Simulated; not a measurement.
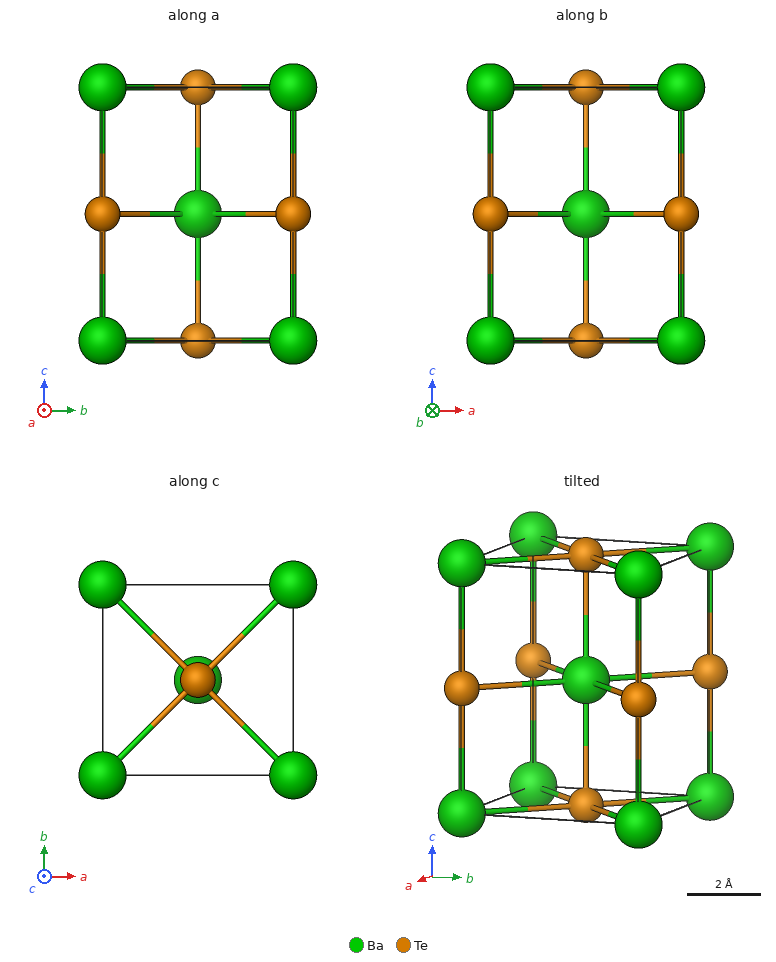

Structure drawing (ball-and-stick), viewed along the a axis, along the b axis, along the c axis and slightly off an axis. The edges of the conventional unit cell are marked.

Lattice parameters: a = 5.2453 Å, b = 5.2453 Å, c = 6.9693 Å, α = 90.000°, β = 90.000°, γ = 90.000°.

Transcribe the picture into a CIF in P1 with every atom of the cell.

Answer.
```cif
data_structure
_symmetry_space_group_name_H-M 'P 1'
_symmetry_Int_Tables_number 1
_cell_length_a 5.2453
_cell_length_b 5.2453
_cell_length_c 6.9693
_cell_angle_alpha 90.000
_cell_angle_beta 90.000
_cell_angle_gamma 90.000
_cell_volume 191.75
loop_
_atom_site_label
_atom_site_type_symbol
_atom_site_fract_x
_atom_site_fract_y
_atom_site_fract_z
_atom_site_occupancy
Ba1 Ba 0.0000 0.0000 0.0000 1
Te1 Te 0.0000 0.0000 0.5000 1
Ba2 Ba 0.5000 0.5000 0.5000 1
Te2 Te 0.5000 0.5000 0.0000 1
```

The structure was taken from a structure type filled with these elements by a generator (whether the compound takes this form wasn't checked). Earlier steps of the study may have refined or changed the cell and positions. A calculation with the program used it as input.

The run behind this (2 atoms in its input) took 3.1 min of wall time on 4 threads of Arm Neoverse N1, with a peak memory of 1.4 GiB. Launch command: `dft run input.yaml --threads 4 --pin off --max-ram 4608MiB --backend cpu --events-out ev --progress --plain --runs-dir out`. The host was shared with other jobs. The program was a development build.
